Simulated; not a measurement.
## Two runs on C

System: C (Fd-3m, 2 atoms in the cell).
Method of the first run: DFT, PBE, PAW with the program's default frozen-core files, scalar-relativistic, no spin polarisation.

Its volume is 0.90 times that of the source entry. Text and figures count atoms from 1; the logs count them from 0 in places.

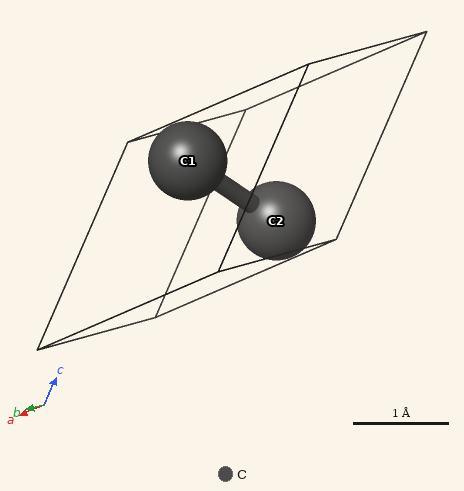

**Figure 1.** The structure as given in the input (ball-and-stick view of the cell of the calculation, seen at an oblique angle; atoms are numbered from 1 in the order of the input). Near neighbours in the crystal (not all of them lie inside the picture): C has 4 C at 1.49 Å.

The input, the first run:
```yaml
crystal:
  lattice:
    - [-1.2191667246, 1.2191667246, 1.7241222397]
    - [1.2191667246, -1.2191667246, 1.7241222397]
    - [1.2191667246, 1.2191667246, -1.7241222397]
  atoms:
    - { symbol: C, position: [-0.375, -0.125, -0.25] }
    - { symbol: C, position: [0.375, 0.125, 0.25] }
kpoints:
  mp_grid: { grid: [21, 21, 21] }
scf:
  occupations: { method: fermi_dirac, width: 0.1 }
hamiltonian:
  xc: pbe
  pseudopotentials: { kind: paw }
output:
  forces: true
  stress: true
  write_density: true
  write_potential: true
  elf: true
  volumetric_format: npy
relax:
  f_tol: 0.005
  max_steps: 30
  cell: { stress_tol: 0.05, fix: [volume] }
```

Command:
```bash
dft run input.yaml --threads 1 --pin off --max-ram 2048MiB --backend cpu --events-out ev --progress --plain --runs-dir out
```

Hardware: 1 thread of Arm Neoverse V1, 112 GiB of memory available, shared host.

Output, shortened to warnings, some set-up lines, iterations and results (the first run):
```
Warning: 32 symmetry operations that the atoms keep within the bar at which the run's group was sought (crystal.symmetry.tolerance 1.0e-5, or twice it) were not taken beside the 16 unitary ones that the detection took (of a slab, those that keep its plane). If the more symmetric cell is meant, write the vectors of crystal.lattice to more decimals, or, with the positions in fractional coordinates, …
Basis set: ecut = 420 eV, 181 PW (Γ), exchange–correlation on 36×36×36 points (8 copies of the dense FFT grid, shifted against one another)
Symmetry: 16 space group operations
k-points: 726 of 9261
Initial density: superposition of atomic densities (neutral atoms: chi_scale 0, normalization atom), corrected by the library's trained network
[...]
SCF iter   1: F=—  HF=-501.434391 eV  |F-HF|=—  |Δ(HF+E_count)|=         —  Δρ=4.71e-3  dr2=1.07e-3  ethr=1.77e-3  ⟨swp⟩=4.6  Hψ=37532  notcnv=0
SCF iter   2: F=—  HF=-501.434375 eV  |F-HF|=—  |Δ(HF+E_count)|=   1.63e-5  Δρ=1.85e-3  dr2=1.26e-4  ethr=1.34e-5  ⟨swp⟩=1.7  Hψ=12992  notcnv=0
SCF iter   3: F=—  HF=-501.434444 eV  |F-HF|=—  |Δ(HF+E_count)|=   6.88e-5  Δρ=2.75e-4  dr2=1.28e-6  ethr=1.57e-6  ⟨swp⟩=2.1  Hψ=8726  notcnv=0
SCF iter   4: F=—  HF=-501.434449 eV  |F-HF|=—  |Δ(HF+E_count)|=   5.27e-6  Δρ=2.62e-5  dr2=4.61e-8  ethr=1.60e-8  ⟨swp⟩=2.4  Hψ=8478  notcnv=0
SCF iter   5: F=-501.434449 eV  HF=-501.434449 eV  |F-HF|=2.57e-10  |Δ(HF+E_count)|=   1.56e-8  Δρ=4.55e-6  dr2=1.11e-9  ethr=5.76e-10  ⟨swp⟩=2.2  Hψ=8712  notcnv=0
SCF iter   6: F=-501.434449 eV  HF=-501.434449 eV  |F-HF|=3.41e-13  |Δ(HF+E_count)|=  1.44e-10  Δρ=9.42e-8  dr2=4.08e-13  ethr=1.39e-11  ⟨swp⟩=3.9  Hψ=24624  notcnv=0
SCF 1 converged in 6 iterations: F = -501.434449 eV  dr2 = 4.08e-13
relax step   1: F+E_penalty+E_count = -501.43444897 eV  Δ(F+E_penalty+E_count) = +0.000e0 eV  max|allowed force component| = 1.388e-17 eV/Å  Δτ_max = 0.0000 Å  P = +55.339 …
SCF iter   1: F=—  HF=-501.434448 eV  |F-HF|=—  |Δ(HF+E_count)|=         —  Δρ=1.29e-7  dr2=5.63e-13  ethr=2.03e-8  ⟨swp⟩=3.4  Hψ=55986  notcnv=0
SCF iter   2: F=—  HF=-501.434449 eV  |F-HF|=—  |Δ(HF+E_count)|=   8.96e-7  Δρ=4.18e-8  dr2=6.55e-14  ethr=1.00e-12  ⟨swp⟩=6.7  Hψ=30839  notcnv=0
SCF iter   3: F=-501.434449 eV  HF=-501.434449 eV  |F-HF|=0.00e0  |Δ(HF+E_count)|=    0.00e0  Δρ=1.24e-8  dr2=3.96e-15  ethr=1.00e-12  ⟨swp⟩=2.2  Hψ=17591  notcnv=0
SCF 2 converged in 3 iterations: F = -501.434449 eV  dr2 = 3.96e-15
relax step   2: F+E_penalty+E_count = -501.43444897 eV  Δ(F+E_penalty+E_count) = +1.137e-13 eV  max|allowed force component| = 6.939e-18 eV/Å  Δτ_max = 0.0000 Å  P = +55.339 …
basis re-selected at this cell: Δ(F+E_penalty+E_count) = +1.137e-13 eV, ΔP = -0.000 GPa vs the last step (what re-selecting the basis moved, of the pressure what is left beyond the Pulay correction that the steps carried, after the strain that the cell walked since its last selection, with what the …
SCF converged after 3 iterations
Free energy (F): -501.434449 eV
Harris-Foulkes:  -501.434449 eV  (|F-HF|=0.00e0)
Internal energy: -501.434449 eV  (E = F + TS)
E sigma→0 (E₀):  -501.434449 eV
Fermi energy:    17.381392 eV
--- Per-component energies (eV) ---
  E_band       = 44.732662
  E_kinetic    = 191.824955
  E_local      = -115.048869  (includes V_loc(G=0)·N_el)
  E_nonlocal   = 54.696475
  E_hartree    = 25.391512
  E_xc         = -99.292971
  E_vxc        = -123.399204  (∫ρ·V_xc dr)
  E_paw        = -199.092403  (= ΣΔE_a)
  E_vpaw       = -14.123734  (= ΣTr[D̂ρ^β])
  E_aug_tail   = 0.000015  (compensation charges beyond the density's cutoff)
  E_ewald      = -359.913163
  E_smearing   = -0.000000  (= −TS)
  E_closure    = 0.000000  (closes the sum)
  Σ components = -501.434449   (vs F -501.434449, Δ=0.00e0)
--- Forces (eV/Å), atoms counted from 1 ---
  atom   1  C      0.00000000    -0.00000000     0.00000000
  atom   2  C      0.00000000    -0.00000000     0.00000000
  max |Σ_I F_I| component: 6.94e-17 eV/Å
--- Stress (GPa, compression-positive) ---
       55.330798      -0.000000      -0.000000
       -0.000000      55.330798       0.000000
        0.000000       0.000000      55.354730
  P = ⅓ Tr σ = 55.3388 GPa (553.388 kbar)
--- Relaxed structure (1 steps of the walk, 1 accepted, 1 SCFs on fresh bases) ---
  F+E_penalty+E_count = -501.43444897 eV   max|allowed force component| = 6.939e-18 eV/Å   (the final SCF, on the basis selected at the relaxed cell)
  cell:  # Å, volume = 10.2507 Å³
    - [-1.2191667246, 1.2191667246, 1.7241222397]
    - [1.2191667246, -1.2191667246, 1.7241222397]
    - [1.2191667246, 1.2191667246, -1.7241222397]
  atoms:
    - { symbol: C, position: [-0.375, -0.12499999999999999, -0.25] }
    - { symbol: C, position: [0.375, 0.12499999999999999, 0.25] }
```

The input of the second run differs as follows (lines with − go, lines with + come):
```diff
-  occupations: { method: fermi_dirac, width: 0.1 }
+  occupations: { method: fermi_dirac, width: 0.2 }
-  write_density: true
-  write_potential: true
-  elf: true
-  volumetric_format: npy
+accuracy: low
```

Predict how the results change.

The energy doesn't change within 0.01 meV per atom. The number of SCF iterations is the same.

Output, shortened to warnings, some set-up lines, iterations and results (the second run):
```
Warning: 32 symmetry operations that the atoms keep within the bar at which the run's group was sought (crystal.symmetry.tolerance 1.0e-5, or twice it) were not taken beside the 16 unitary ones that the detection took (of a slab, those that keep its plane). If the more symmetric cell is meant, write the vectors of crystal.lattice to more decimals, or, with the positions in fractional coordinates, …
Basis set: ecut = 420 eV, 181 PW (Γ), exchange–correlation on 36×36×36 points (8 copies of the dense FFT grid, shifted against one another)
Symmetry: 16 space group operations
k-points: 726 of 9261
Initial density: superposition of atomic densities (neutral atoms: chi_scale 0, normalization atom), corrected by the library's trained network
[...]
SCF iter   1: F=—  HF=-501.434393 eV  |F-HF|=—  |Δ(HF+E_count)|=         —  Δρ=4.70e-3  dr2=1.07e-3  ethr=1.77e-3  ⟨swp⟩=4.6  Hψ=37533  notcnv=0
SCF iter   2: F=—  HF=-501.434375 eV  |F-HF|=—  |Δ(HF+E_count)|=   1.77e-5  Δρ=1.85e-3  dr2=1.26e-4  ethr=1.34e-5  ⟨swp⟩=1.7  Hψ=12947  notcnv=0
SCF iter   3: F=—  HF=-501.434444 eV  |F-HF|=—  |Δ(HF+E_count)|=   6.86e-5  Δρ=2.74e-4  dr2=1.26e-6  ethr=1.57e-6  ⟨swp⟩=2.1  Hψ=8726  notcnv=0
SCF iter   4: F=—  HF=-501.434449 eV  |F-HF|=—  |Δ(HF+E_count)|=   5.29e-6  Δρ=2.58e-5  dr2=4.48e-8  ethr=1.58e-8  ⟨swp⟩=2.4  Hψ=8474  notcnv=0
SCF iter   5: F=-501.434449 eV  HF=-501.434449 eV  |F-HF|=2.42e-10  |Δ(HF+E_count)|=   1.52e-8  Δρ=4.49e-6  dr2=1.08e-9  ethr=5.60e-10  ⟨swp⟩=2.2  Hψ=8712  notcnv=0
SCF iter   6: F=-501.434449 eV  HF=-501.434449 eV  |F-HF|=1.14e-13  |Δ(HF+E_count)|=  1.33e-10  Δρ=9.14e-8  dr2=3.93e-13  ethr=1.35e-11  ⟨swp⟩=1.0  Hψ=17643  notcnv=0
SCF 1 converged in 6 iterations: F = -501.434449 eV  dr2 = 3.93e-13
relax step   1: F+E_penalty+E_count = -501.43444905 eV  Δ(F+E_penalty+E_count) = +0.000e0 eV  max|allowed force component| = 1.388e-17 eV/Å  Δτ_max = 0.0000 Å  P = +55.339 …
SCF iter   1: F=—  HF=-501.434448 eV  |F-HF|=—  |Δ(HF+E_count)|=         —  Δρ=1.29e-7  dr2=5.62e-13  ethr=1.96e-8  ⟨swp⟩=3.4  Hψ=56418  notcnv=0
SCF iter   2: F=—  HF=-501.434449 eV  |F-HF|=—  |Δ(HF+E_count)|=   1.01e-6  Δρ=4.02e-8  dr2=6.03e-14  ethr=1.00e-12  ⟨swp⟩=5.6  Hψ=21052  notcnv=0
SCF iter   3: F=-501.434449 eV  HF=-501.434449 eV  |F-HF|=1.14e-13  |Δ(HF+E_count)|=  3.41e-13  Δρ=1.26e-8  dr2=4.19e-15  ethr=1.00e-12  ⟨swp⟩=2.2  Hψ=17567  notcnv=0
SCF 2 converged in 3 iterations: F = -501.434449 eV  dr2 = 4.19e-15
relax step   2: F+E_penalty+E_count = -501.43444905 eV  Δ(F+E_penalty+E_count) = -1.705e-13 eV  max|allowed force component| = 6.939e-18 eV/Å  Δτ_max = 0.0000 Å  P = +55.339 …
basis re-selected at this cell: Δ(F+E_penalty+E_count) = -1.705e-13 eV, ΔP = -0.000 GPa vs the last step (what re-selecting the basis moved, of the pressure what is left beyond the Pulay correction that the steps carried, after the strain that the cell walked since its last selection, with what the …
SCF converged after 3 iterations
Free energy (F): -501.434449 eV
Harris-Foulkes:  -501.434449 eV  (|F-HF|=1.14e-13)
Internal energy: -501.434448 eV  (E = F + TS)
E sigma→0 (E₀):  -501.434448 eV
Entropy (-TS):   -0.000001 eV (-0.001 meV/atom)
Fermi energy:    17.358134 eV
--- Per-component energies (eV) ---
  E_band       = 44.732662
  E_kinetic    = 191.824954
  E_local      = -115.048866  (includes V_loc(G=0)·N_el)
  E_nonlocal   = 54.696475
  E_hartree    = 25.391511
  E_xc         = -99.292971
  E_vxc        = -123.399204  (∫ρ·V_xc dr)
  E_paw        = -199.092403  (= ΣΔE_a)
  E_vpaw       = -14.123734  (= ΣTr[D̂ρ^β])
  E_aug_tail   = 0.000015  (compensation charges beyond the density's cutoff)
  E_ewald      = -359.913163
  E_smearing   = -0.000001  (= −TS)
  E_closure    = 0.000000  (closes the sum)
  Σ components = -501.434449   (vs F -501.434449, Δ=0.00e0)
--- Forces (eV/Å), atoms counted from 1 ---
  atom   1  C     -0.00000000     0.00000000     0.00000000
  atom   2  C      0.00000000    -0.00000000     0.00000000
  max |Σ_I F_I| component: 1.39e-17 eV/Å
--- Stress (GPa, compression-positive) ---
       55.330807      -0.000000      -0.000000
       -0.000000      55.330807       0.000000
       -0.000000      -0.000000      55.354739
  P = ⅓ Tr σ = 55.3388 GPa (553.388 kbar)
--- Relaxed structure (1 steps of the walk, 1 accepted, 1 SCFs on fresh bases) ---
  F+E_penalty+E_count = -501.43444905 eV   max|allowed force component| = 6.939e-18 eV/Å   (the final SCF, on the basis selected at the relaxed cell)
  cell:  # Å, volume = 10.2507 Å³
    - [-1.2191667246, 1.2191667246, 1.7241222397]
    - [1.2191667246, -1.2191667246, 1.7241222397]
    - [1.2191667246, 1.2191667246, -1.7241222397]
  atoms:
    - { symbol: C, position: [-0.375, -0.12499999999999999, -0.25] }
    - { symbol: C, position: [0.375, 0.12499999999999999, 0.25] }
```

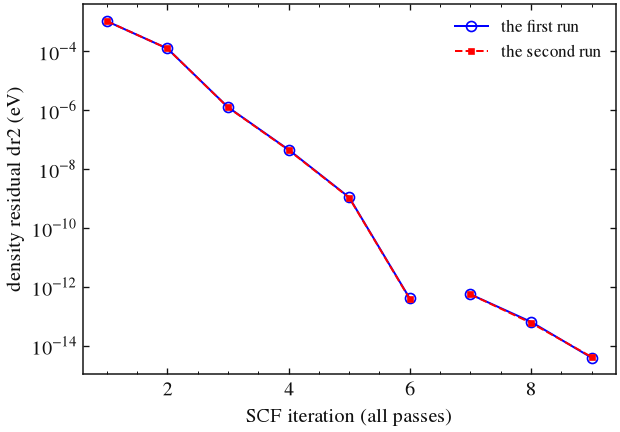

**Figure 2.** Convergence of the two runs: density residual dr2 against the SCF iteration. A break in a curve parts two SCF passes. The first run takes 9 iterations in all, and the second run takes 9.

The two runs side by side:

| quantity | the first run | the second run |
| --- | --- | --- |
| outcome | converged | converged |
| free energy per atom (eV) | −250.7172 | −250.7172 |
| gap on the mesh (eV) | 4.37 | – |
| pressure (GPa) | 55.34 | 55.34 |
| largest force (eV/Å) | 0.000 | 0.000 |
| SCF iterations | 9 | 9 |
| irreducible k-points | 726 | 726 |
| wall time (shared host) | 13 s | 10 s |

For both runs: Warnings: near-symmetries of the structure were not used. For the first run: The cell is under a pressure of 55 GPa at this level, so it is not at its volume of zero pressure. For the second run: These settings are looser than, or depart from, a standard set-up, so the numbers are not reference values for this system. The input asks for low accuracy.
